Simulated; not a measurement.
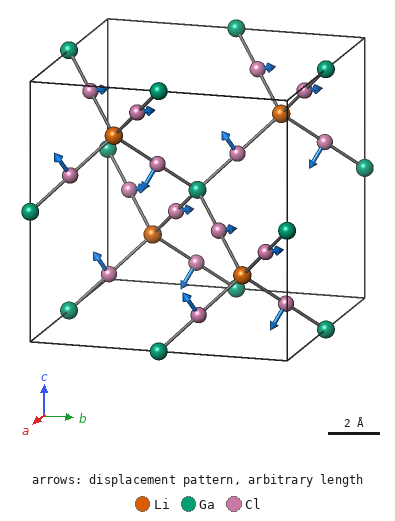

The lowest optical mode of a crystal of LiGaCl$_{4}$ (a generated structure), space group F-43m (No. 216), at the zone centre. The blue arrows are the displacements of the atoms (eigenvector over the root of the mass), of arbitrary overall length and sign. The picture is a ball-and-stick view of the conventional cell (4 times the calculation's cell), seen slightly off an axis. Lengths and directions refer to the drawn axes.

Method: DFT PBE, scalar-relativistic, plane waves, PAW. Set-up: plane-wave cutoff 420 eV; k-point mesh 4 × 4 × 4; occupations fixed; no spin polarisation.

Frequencies are those without the non-analytic (LO–TO) term.

Q: Is the structure stable against all modes at this point?

A: No. This is the T₁ mode (triply degenerate; one member of the set is drawn) at 1.56i THz, the lowest optical level, silent by symmetry (neither infrared- nor Raman-active). The Li and Ga atoms stay at rest; atoms of one kind move against one another, with no net shift of their sublattice; the Cl–Li, Cl–Ga bond lengths don't change to first order, so for these it is a bending, tilting or sliding motion. The frequency is imaginary, so the structure is unstable against this distortion. Freezing in the drawn pattern lowers the space group from F-43m to Cm (No. 8).

The PBE phonon run behind this needed 3.3 min (wall time) on one thread of Arm Neoverse V1, with a peak memory of 1.3 GiB. Launch command: `dft run input.yaml --threads 1 --pin off --max-ram 2560MiB --backend cpu --events-out ev --progress --plain --runs-dir out`. The host was shared, and the program was a development build.
